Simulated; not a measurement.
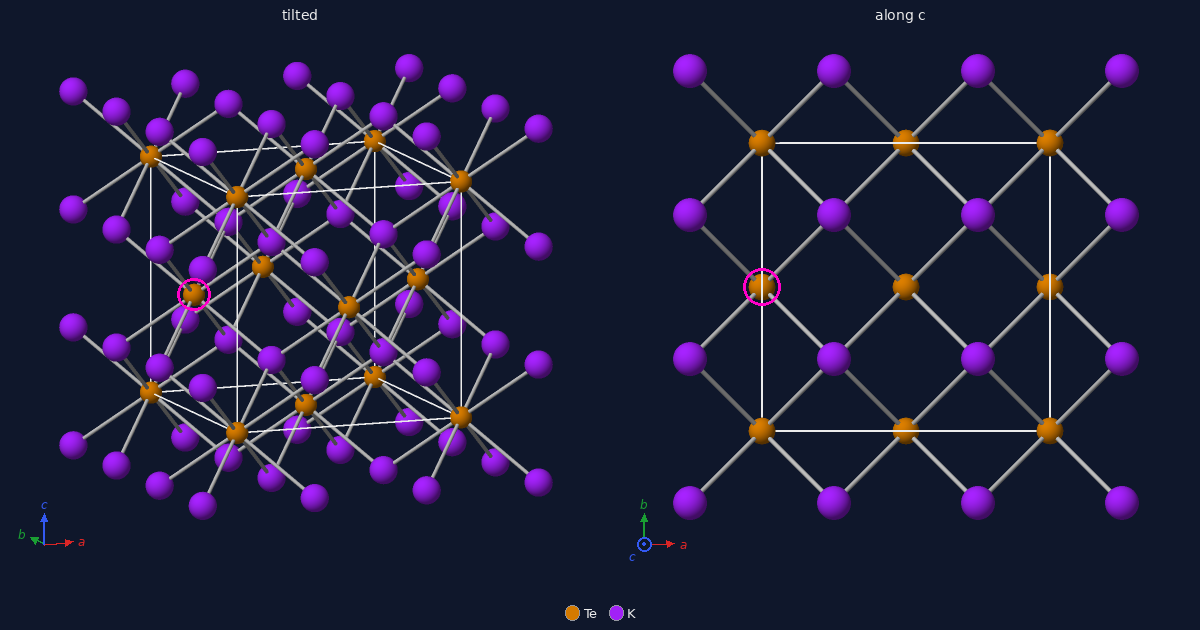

Structure drawing (ball-and-stick), viewed slightly off an axis and along the c axis. The wireframe shows the drawn cell (a repeat of the simulation cell). Atoms of adjacent cells appear where they bond to atoms in the box.

Treated as bonds: K–Te up to 4.43 Å (cut-off distances).

The composition is K2Te.

Question: Which atoms are bonded to K?

Answer: Each K has four Te in a tetrahedral arrangement.

Question: What sits at the ringed site, and what is around it?

Answer: It is a tellurium atom, bonded to eight K in a cubic arrangement.

Question: Describe the connectivity.

Answer: The bonds build a three-dimensional framework.

Its origin is a structure based on an entry of the Crystallography Open Database. Earlier steps of the study may have refined or changed the cell and positions. The program was used for an electronic-structure calculation on it.

Time and hardware: the run behind this (3 atoms in its input, 2 SCF iterations) took 12 s (wall time) on one thread of Arm Neoverse V2, with a peak memory of 0.47 GiB. The host was shared, and the program was a development build.
